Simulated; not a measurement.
Band-structure calculation of InGaAs$_{2}$

- system: InGaAs$_{2}$ (8 atoms in the cell)
- method: DFT, r2SCAN+rVV10, plane waves, PAW, no spin polarisation

The structure was built on a prototype by a generator; it need not be a known phase. The geometry comes from this level: r2scan-rvv10. Figures and captions count atoms from 1; the log counts them from 0 in places.

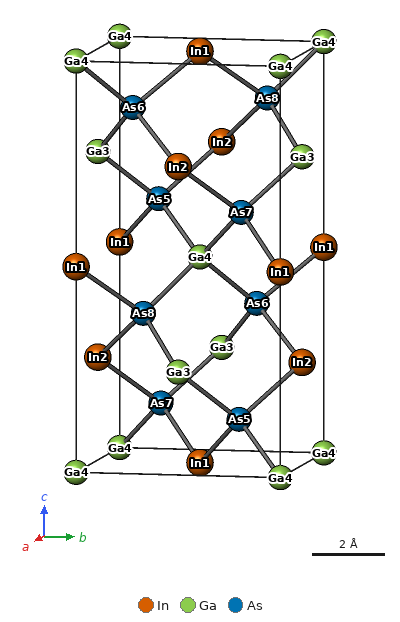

The input geometry (ball-and-stick view of the cell 2 times as large as that of the calculation, set on its symmetry axes, seen slightly off an axis; atoms are numbered from 1 in the order of the input). Near neighbours in the crystal (not all of them lie inside the picture): In has 4 As at 2.63 Å; Ga has 4 As at 2.45 Å; As has 2 Ga at 2.45 Å and 2 In at 2.63 Å.

### Results in brief

| quantity | value |
| --- | --- |
| outcome | converged |
| space group (tolerance 0.01 Å) | I-42d (122) |
| electrons treated | 112 |
| free energy | −38254.5615 eV |
| Fermi energy | 7.990 eV |
| band gap | 0.51 eV |
| pressure | 0.00 GPa |
| largest force (length of the vector) | 0.002 eV/Å |
| hardware | 4 threads of Arm Neoverse V1, 112 GiB of memory available, shared host |
| wall time | 66 s (CPU time 4.3 min) |
| peak memory | 1.8 GiB |

### Input
```yaml
crystal:
  lattice:
    - [-2.9379016277, 2.9379016277, 5.8274880473]
    - [2.9379016277, -2.9379016277, 5.8274880473]
    - [2.9379016277, 2.9379016277, -5.8274880473]
  atoms:
    - { symbol: In, position: [0.5, 0.5, 0.0] }
    - { symbol: In, position: [0.25, 0.75, 0.5] }
    - { symbol: Ga, position: [0.75, 0.25, 0.5] }
    - { symbol: Ga, position: [0.0, 0.0, 0.0] }
    - { symbol: As, position: [0.875, 0.9007433625, 0.5257433625] }
    - { symbol: As, position: [0.0992566375, 0.625, 0.9742566375] }
    - { symbol: As, position: [0.375, 0.3492566375, 0.4742566375] }
    - { symbol: As, position: [0.6507433625, 0.125, 0.0257433625] }
kpoints:
  mp_grid: { grid: [8, 8, 8] }
  band_path:
    path:
      - [0.0, 0.0, 0.0]
      - [0.0, 0.0, 0.5]
      - [0.25, 0.25, 0.25]
      - [0.0, 0.5, 0.0]
      - [0.5, 0.5, -0.5]
      - [0.3135406606, 0.6864593394, -0.3135406606]
      - [-0.3135406606, 0.3135406606, 0.3135406606]
      - [-0.1270813212, 0.1270813212, 0.5]
      - [0.5, 0.5, -0.1270813212]
    npoints: 1
hamiltonian:
  xc: r2scan
  dispersion: rvv10
scf:
  occupations: { method: fermi_dirac, width: 0.03 }
  n_extra_bands: 6
output:
  forces: true
  stress: true
  eigenvalues: true
```

Launched with:
```bash
dft run input.yaml --threads 4 --pin off --max-ram 4608MiB --backend cpu --events-out ev --progress --plain --runs-dir out
```

### Log
```
scf.n_extra_bands = 6 over 56 filled bands (N_el = 112.0): the run solves 62 bands
Engine: dft, aarch64-unknown-linux-gnu
Pseudopotentials: kind: paw
Pseudopotential: In, paw, valence charge 13, recommended cutoff 500 eV (meta_gga), In.paw
Pseudopotential: Ga, paw, valence charge 13, recommended cutoff 500 eV (meta_gga), Ga.paw
Pseudopotential: As, paw, valence charge 15, recommended cutoff 500 eV (meta_gga), As.paw
Functional definition: r2SCAN+rVV10
  parameter k0 = 0.174
  parameter k1 = 0.065
  parameter a1 = 4.9479
  exchange = r2scan_x(k0 = k0, k1 = k1, a1 = a1)
  correlation = r2scan_c + rvv10(11.95, 0.0093)
Crystal: 8 atoms, lattice volume = 201.194 Å³
Basis set: ecut = 500 eV, 5029 PW (Γ), exchange–correlation on 240×240×240 points (64 copies of the dense FFT grid, shifted against one another)
Bands: 62, of which v1, the nominal top of the filled ones, is band 56 counted from 1 (55 counted from 0)
Symmetry: 8 space group operations
Space group: I-42d (ITA 122), of the structure as read, at distance tolerance 5.9e-5 Å
k-points: 59 of 512 (time reversal used)
Non-local potential: In, projectors of the file, l = 0: 2, l = 1: 2, l = 2: 2, l = 3: 2
Non-local potential: Ga, projectors of the file, l = 0: 2, l = 1: 2, l = 2: 3, l = 3: 1
Non-local potential: As, projectors of the file, l = 0: 2, l = 1: 2, l = 2: 3, l = 3: 1
PAW form: soft (Blöchl's): semilocal exchange-correlation on the pseudo side does not see the compensation charge
rVV10 density: all electrons in the spheres
PAW frozen core: In, regenerated for the run's functional (the file was generated under x = pbe(κ = 0.804, μ = 0.2195149727645171), c = pbe(β = 0.06672455060314922))
PAW frozen core: Ga, regenerated for the run's functional (the file was generated under x = pbe(κ = 0.804, μ = 0.2195149727645171), c = pbe(β = 0.06672455060314922))
PAW frozen core: As, regenerated for the run's functional (the file was generated under x = pbe(κ = 0.804, μ = 0.2195149727645171), c = pbe(β = 0.06672455060314922))
PAW one-centre angular grid: In, 590 points (default); XC on 289 of its mesh's 2783 points in the sphere
PAW one-centre angular grid: Ga, 590 points (default); XC on 160 Gauss nodes
PAW one-centre angular grid: As, 590 points (default); XC on 160 Gauss nodes
Initial density: superposition of atomic densities (neutral atoms: chi_scale 0, normalization atom), corrected by the library's trained network
Initial wavefunctions: pseudopotential atomic-orbital guess
Functional: x = r2scan, c = r2scan + rvv10(b = 11.95, C = 0.0093); τ floored in thin density (d = 2e-4 eV/Å³)
SCF iter   1: F=—  HF=-38254.528756 eV  |F-HF|=—  |Δ(HF+E_count)|=         —  Δρ=6.80e-3  dr2=4.25e-2  dr2_τ=2.43e-2  ethr=1.77e-3  ⟨swp⟩=6.2  Hψ=14377  notcnv=0
preconditioner: auto → Resta (q_TF=auto, 2.475 Å⁻¹)  ε∞=3.6  [insulator: Δε(μ)=0.457 eV  Ē_g=13.815 eV  σ=0.030 eV  W_gap=1.00  n_scr=60 (ndim 8)  ℏωp=22.2 eV  f_vac=0.093  D(μ)=0.00/eV (n_scr^D=0)  ε∞_Penn≈3.6]
SCF iter   2: F=—  HF=-38254.561889 eV  |F-HF|=—  |Δ(HF+E_count)|=   3.31e-2  Δρ=2.32e-3  dr2=7.81e-3  dr2_τ=1.98e-4  ethr=3.80e-5  ⟨swp⟩=3.0  Hψ=8181  notcnv=0  defer=102
SCF iter   3: F=—  HF=-38254.561378 eV  |F-HF|=—  |Δ(HF+E_count)|=   5.11e-4  Δρ=1.54e-3  dr2=3.12e-3  dr2_τ=3.83e-5  ethr=6.97e-6  ⟨swp⟩=2.0  Hψ=4236  notcnv=0  defer=102
SCF iter   4: F=—  HF=-38254.561510 eV  |F-HF|=—  |Δ(HF+E_count)|=   1.31e-4  Δρ=2.60e-4  dr2=2.16e-4  dr2_τ=2.93e-6  ethr=2.79e-6  ⟨swp⟩=2.0  Hψ=5490  notcnv=0  defer=102
SCF iter   5: F=—  HF=-38254.561529 eV  |F-HF|=—  |Δ(HF+E_count)|=   1.91e-5  Δρ=9.29e-5  dr2=2.59e-5  dr2_τ=3.92e-7  ethr=1.93e-7  ⟨swp⟩=2.0  Hψ=6860  notcnv=0  defer=102
SCF iter   6: F=—  HF=-38254.561493 eV  |F-HF|=—  |Δ(HF+E_count)|=   3.52e-5  Δρ=4.40e-5  dr2=4.83e-6  dr2_τ=7.16e-8  ethr=2.32e-8  ⟨swp⟩=2.0  Hψ=6860  notcnv=0  defer=102
SCF iter   7: F=—  HF=-38254.561495 eV  |F-HF|=—  |Δ(HF+E_count)|=   1.28e-6  Δρ=7.55e-6  dr2=1.21e-7  dr2_τ=1.95e-9  ethr=4.31e-9  ⟨swp⟩=2.0  Hψ=5477  notcnv=0  defer=102
SCF iter   8: F=-38254.561495 eV  HF=-38254.561495 eV  |F-HF|=9.39e-10  |Δ(HF+E_count)|=   7.47e-8  Δρ=1.64e-6  dr2=6.47e-9  dr2_τ=6.38e-11  ethr=8.93e-11  ⟨swp⟩=9.0  Hψ=15075  notcnv=0
SCF 1 converged in 8 iterations: F = -38254.561495 eV  dr2 = 6.47e-9
  greatest PAW one-centre occupation: 0.999 electrons in one spin orbital (limit 2), on the As atom at site 7 (counted from 0), in its partial waves of l = 2
```

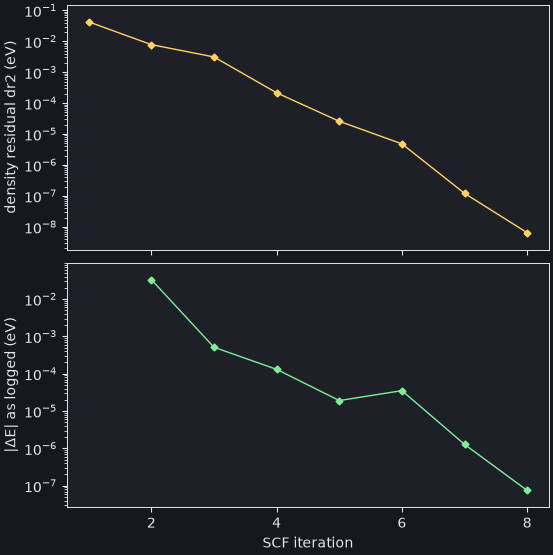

Convergence of the self-consistent field: density residual dr2 and size of the energy change against the SCF iteration. The residual falls at every step.

```
NSCF: frozen V_eff on 9 k-points
SCF converged after 8 iterations
Free energy (F): -38254.561495 eV
Harris-Foulkes:  -38254.561495 eV  (|F-HF|=9.39e-10)
Internal energy: -38254.561494 eV  (E = F + TS)
E sigma→0 (E₀):  -38254.561494 eV
Entropy (-TS):   -0.000001 eV (-0.000 meV/atom)
Fermi energy:    7.990056 eV
--- Per-component energies (eV) ---
  E_band       = -1327.150129
  E_kinetic    = 1129.408617
  E_local      = -14494.500399  (includes V_loc(G=0)·N_el)
  E_nonlocal   = -1089.992488
  E_hartree    = 7177.915433
  E_xc         = -811.613344
  E_vxc        = -666.334674  (∫ρ·V_xc dr)
  E_paw        = -19770.240581  (= ΣΔE_a)
  E_vpaw       = -600.084536  (= ΣTr[D̂ρ^β])
  E_aug_tail   = -0.000026  (compensation charges beyond the density's cutoff)
  E_vtau       = 38.523813  (kinetic-family band-sum trace: ∫τ·v_τ [+ j·A + Jᵃ·Aᵃ] dr)
  E_ewald      = -10390.334027
  E_core_change = -5.204679  (= ΣΔE_core)
  E_smearing   = -0.000001  (= −TS)
  E_closure    = 0.000000  (closes the sum)
  Σ components = -38254.561495   (vs F -38254.561495, Δ=0.00e0)
--- Forces (eV/Å), atoms counted from 1 ---
  atom   1  In     0.00000000     0.00000000    -0.00000000
  atom   2  In     0.00000000    -0.00000000    -0.00000000
  atom   3  Ga     0.00000000     0.00000000    -0.00000000
  atom   4  Ga     0.00000000    -0.00000000    -0.00000000
  atom   5  As    -0.00193927    -0.00000000     0.00000000
  atom   6  As    -0.00000000     0.00193927     0.00000000
  atom   7  As     0.00193927    -0.00000000    -0.00000000
  atom   8  As    -0.00000000    -0.00193927    -0.00000000
  max |Σ_I F_I| component: 2.80e-17 eV/Å
--- Stress (GPa, compression-positive) ---
        0.005296       0.000000       0.000000
        0.000000       0.005296      -0.000000
       -0.000000      -0.000000       0.002220
  P = ⅓ Tr σ = 0.0043 GPa (0.043 kbar)
--- Band table (eV; the first three rows and the last of 59) ---
  k-point 0: bands = ["-27.9588", "-27.9582", "-27.9573", "-27.9573", "-27.9560", "-27.9557", "-27.9557", "-27.9556", "-27.9556", "-27.9555", "-27.9545", "-27.9545", "-27.9462", "-27.9461", "-27.9461", "-27.9456", "-27.9445", "-27.9440", "-27.9437", "-27.9437", "-7.5247", "-7.5200", "-7.5200", "-7.4351", "-7.4303", "-7.4303", "-7.3792", "-7.3772", "-7.3735", "-7.3661", "-7.2166", "-7.2166", "-7.1960", "-7.1213", "-7.1092", "-7.1092", "-7.0598", "-7.0431", "-7.0341", "-7.0267", "-5.0093", "-2.6448", "-2.5875", "-2.5875", "0.7655", "1.4959", "2.0058", "4.3543", "4.4351", "4.4463", "4.4463", "5.2621", "5.2621", "7.7033", "7.7033", "7.7184", "8.2304", "9.4211", "9.7569", "11.7926", "11.7926", "11.8650"]
  k-point 1: bands = ["-27.9587", "-27.9581", "-27.9574", "-27.9574", "-27.9560", "-27.9557", "-27.9557", "-27.9556", "-27.9555", "-27.9555", "-27.9546", "-27.9546", "-27.9462", "-27.9461", "-27.9461", "-27.9456", "-27.9444", "-27.9440", "-27.9437", "-27.9437", "-7.5224", "-7.5178", "-7.5167", "-7.4361", "-7.4333", "-7.4302", "-7.3787", "-7.3766", "-7.3734", "-7.3664", "-7.2223", "-7.2175", "-7.1983", "-7.1249", "-7.1117", "-7.1111", "-7.0584", "-7.0415", "-7.0345", "-7.0267", "-4.8901", "-2.7282", "-2.7130", "-2.6282", "0.8543", "1.5671", "2.0508", "4.1661", "4.2041", "4.6048", "4.9613", "5.2577", "5.4429", "6.3197", "7.3645", "7.6425", "9.3140", "9.6578", "10.5234", "11.4738", "11.8069", "11.9790"]
  k-point 2: bands = ["-27.9585", "-27.9580", "-27.9576", "-27.9575", "-27.9559", "-27.9558", "-27.9557", "-27.9557", "-27.9554", "-27.9554", "-27.9549", "-27.9547", "-27.9462", "-27.9461", "-27.9460", "-27.9457", "-27.9443", "-27.9440", "-27.9438", "-27.9438", "-7.5162", "-7.5133", "-7.5097", "-7.4490", "-7.4324", "-7.4301", "-7.3775", "-7.3753", "-7.3733", "-7.3675", "-7.2329", "-7.2221", "-7.1981", "-7.1351", "-7.1168", "-7.1152", "-7.0544", "-7.0372", "-7.0358", "-7.0267", "-4.5501", "-3.0006", "-2.9746", "-2.6752", "1.0327", "1.5693", "2.0167", "4.0540", "4.6039", "4.7102", "4.7800", "5.4632", "5.9195", "6.0028", "6.4987", "7.4391", "9.9727", "10.0838", "10.9327", "10.9800", "11.9844", "12.0614"]
  k-point 58: bands = ["-27.9587", "-27.9587", "-27.9572", "-27.9572", "-27.9564", "-27.9564", "-27.9555", "-27.9555", "-27.9549", "-27.9549", "-27.9548", "-27.9548", "-27.9462", "-27.9462", "-27.9459", "-27.9459", "-27.9443", "-27.9443", "-27.9436", "-27.9436", "-7.5299", "-7.5299", "-7.4806", "-7.4806", "-7.4234", "-7.4234", "-7.3816", "-7.3816", "-7.3663", "-7.3663", "-7.2219", "-7.2219", "-7.1687", "-7.1687", "-7.0947", "-7.0947", "-7.0593", "-7.0593", "-7.0235", "-7.0235", "-4.0988", "-4.0988", "-2.6461", "-2.6461", "1.2656", "1.2656", "3.7914", "3.7914", "5.0939", "5.0939", "5.2253", "5.2253", "6.0810", "6.0810", "6.2249", "6.2249", "9.5321", "9.5321", "9.8409", "9.8409", "10.1353", "10.1353"]
```

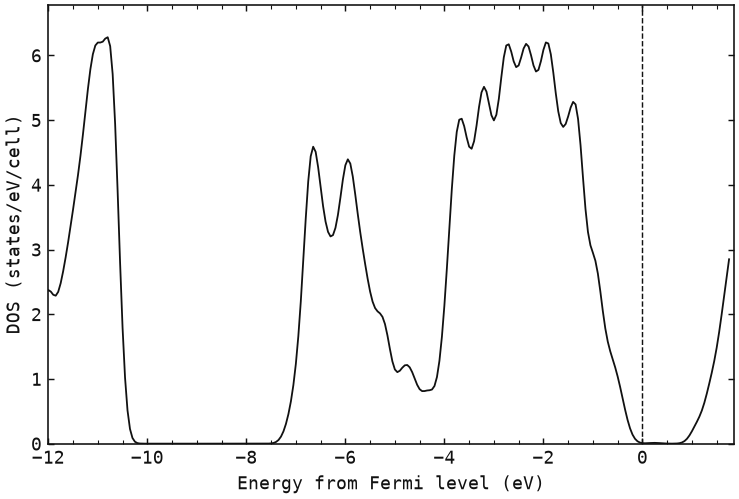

Density of states (the curve is built from the levels of the k mesh with Gaussians 0.3 eV wide, which also blur the band edges), with energies from the Fermi level. The curves stop near 1.8 eV above the Fermi level, where the computed bands end. Small ripples come from the finite k-point mesh.
